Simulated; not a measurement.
Zr

```
Zr
1.0
     6.47712    0.00000    0.00000
     0.00000    6.47712    0.00000
     0.00000    0.00000    6.47712
Zr
8
Direct
  0.75000 0.25000 0.25000
  0.25000 0.75000 0.25000
  0.25000 0.25000 0.75000
  0.75000 0.75000 0.75000
  0.50000 0.00000 0.00000
  0.00000 0.50000 0.00000
  0.00000 0.00000 0.50000
  0.50000 0.50000 0.50000
```

Space group Fd-3m; set up as Zr, diamond; a generated structure, not necessarily the stable one; changed on purpose from its base cell (volume × 0.92); computed pressure about 2 GPa in this cell; spin-polarised.

The calculation used an electronic-structure code, DFT, r2SCAN, plane waves (500 eV) with PAW, scalar-relativistic.

What will maps of the valence pseudo-density, electron localisation function and spin density show?

Answer. Zr–Zr (2.80 Å): the density is about 0.32 e/Å³ at the midpoint; the ELF is about 0.40 at the midpoint.
The largest spin moments sit on Zr: +1.3 μB (×8) in one cell of 8 atoms: parallel main moments (a ferromagnetic arrangement) in this solution. The cell of the calculation (2 atoms) carries 4.2 μB of net spin moment.

Metal or insulator at this level of theory?

Answer. It is metallic or semimetallic at this level of theory: no gap opens.

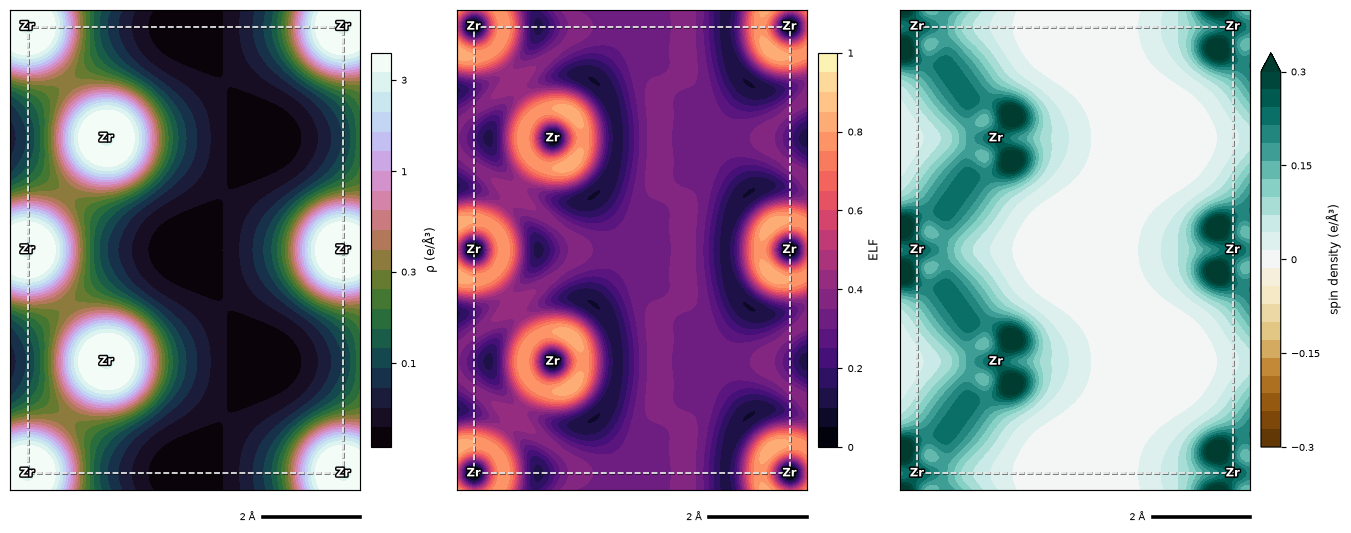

Computed valence pseudo-density, electron localisation function and spin density on the (101) plane of the conventional cell, in this order. 

A run of the r2SCAN equation of state behind this (2 atoms in its input) needed 9.3 s (wall time) on 2 threads of Intel Xeon 6975P-C (Granite Rapids), with a peak memory of 0.69 GiB. Launch command: `dft run input.yaml --threads 2 --pin off --max-ram 6144MiB --backend cpu --events-out ev --progress --plain --runs-dir out`. The host was shared with other jobs. The program was a development build.
